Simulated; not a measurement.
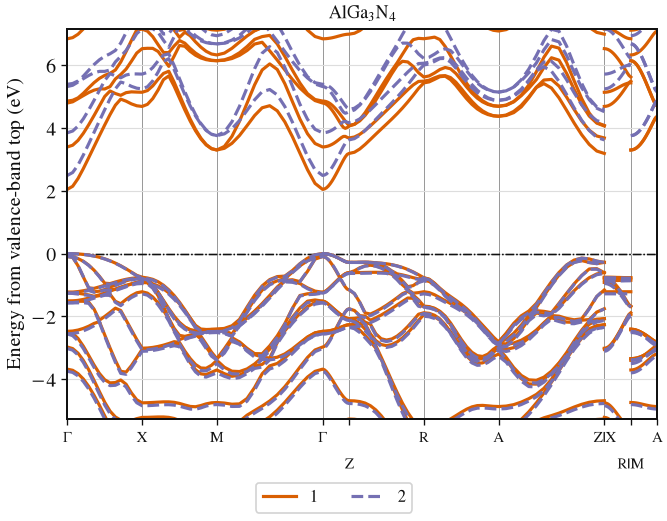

Band structures of AlGa$_{3}$N$_{4}$, space group P-4m2 (No. 115), 8 atoms in the cell, by two methods on the same cell. Each is counted from its own valence-band top.

Question: Which curve is which? The methods: PBE, r2SCAN.

Answer: 1 is PBE; 2 is r2SCAN. PBE gives a gap of 2.05 eV along the path and r2SCAN gives a gap of 2.49 eV along the path.

Settings. PBE: DFT PBE, scalar-relativistic, plane waves, PAW, no spin polarisation, 8×8×4 k mesh, 420 eV cutoff, Gaussian smearing of 0.02 eV. r2SCAN: DFT r2SCAN, scalar-relativistic, plane waves, PAW, no spin polarisation, 8×8×4 k mesh, 500 eV cutoff, Gaussian smearing of 0.02 eV.

The structure is an invented one, so it need not be a known or stable phase.

Wall times with 8 atoms in the input: PBE single point, 91 s; r2SCAN single point, 1.7 min. They ran on one thread of AMD EPYC 9B45 (Zen 5). This isn't a like-for-like benchmark. The hosts were shared with other jobs. The program was a development build.
